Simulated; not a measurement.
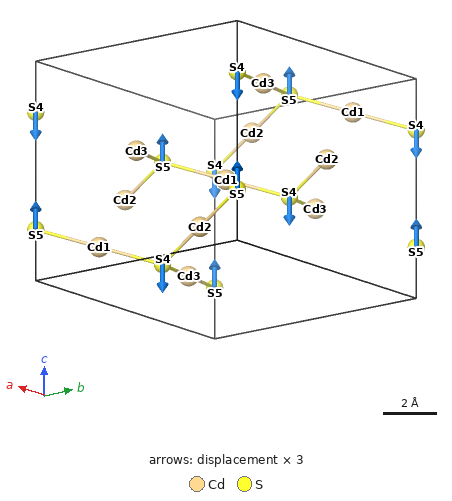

This is a relaxation of solid Cd3S2 (a generated structure, set up in R-3m). The starting structure is drawn; blue arrows show the displacements (the part carried along by the change of the cell is left out), magnified 3 times.

A ball-and-stick model of the conventional cell (3 times the calculation's cell), seen from a free direction. Lengths and directions refer to the drawn axes.

Computed with DFT PBE, scalar-relativistic, plane waves, PAW.

Input
```yaml
crystal:
  lattice:
    - [4.2061091649, 2.4283982586, 3.1197354456]
    - [-4.2061091649, 2.4283982586, 3.1197354456]
    - [0.0, -4.8567965172, 3.1197354456]
  atoms:
    - { symbol: Cd, position: [0.0, 0.5, 0.0] }
    - { symbol: Cd, position: [0.0, 0.0, 0.5] }
    - { symbol: Cd, position: [0.5, 0.0, 0.0] }
    - { symbol: S, position: [0.7670200141, 0.7670200141, 0.7670200141] }
    - { symbol: S, position: [0.2329799859, 0.2329799859, 0.2329799859] }
basis:
  ecutwfc: 420
kpoints:
  mp_grid: { grid: [6, 6, 6] }
hamiltonian:
  xc: pbe
scf:
  occupations: { method: gaussian, width: 0.01 }
output:
  forces: true
  stress: true
  eigenvalues: true
  write_density: true
  write_potential: true
  elf: true
  volumetric_format: npy
relax:
  adjacent_minimum: "off"
  f_tol: 0.01
  max_steps: 80
  cell: { stress_tol: 0.05 }
```

Run as
```bash
dft run input.yaml --threads 1 --pin off --max-ram 2560MiB --backend cpu --events-out ev --progress --plain --runs-dir out
```

Atoms of which element are displaced furthest, and by how much?

Answer. Sulfur: up to 0.41 Å, against 0.00 Å for cadmium.

Describe the change and its energy.

Answer. Over 9 accepted moves (11 points after the start) the energy falls by 16.2 meV per atom. Largest force component: 0.018 eV/Å at the start, 0.0014 eV/Å at the end. The pressure goes from −0.29 to 0.00 GPa. The line search rejected the trial step at point 6 of the run, counted from 0. At 1 point the geometry stayed and the basis and grid were re-selected for the new cell (energy shift of 1.1 meV per atom at most each time). The largest moves relative to the cell, 0.41 Å, are those of S4 and S5. S4 goes along −c. Cd stays in place. Cell: a = b 8.412 → 8.007 Å (−4.8 %), c 9.359 → 8.376 Å (−10.5 %). Volume −18.9 %. Bond angles that change, for instance: Cd1–S4–Cd2 114.1° → 106.1°. The space group stays R-3m (No. 166).

Run time: the PBE cell relaxation behind this (5 atoms in its input) took 2.7 min of wall time on one thread of Intel Xeon Platinum 8488C (Sapphire Rapids), with a peak memory of 0.6 GiB. The host was shared, so the time is rough. The program was a development build.
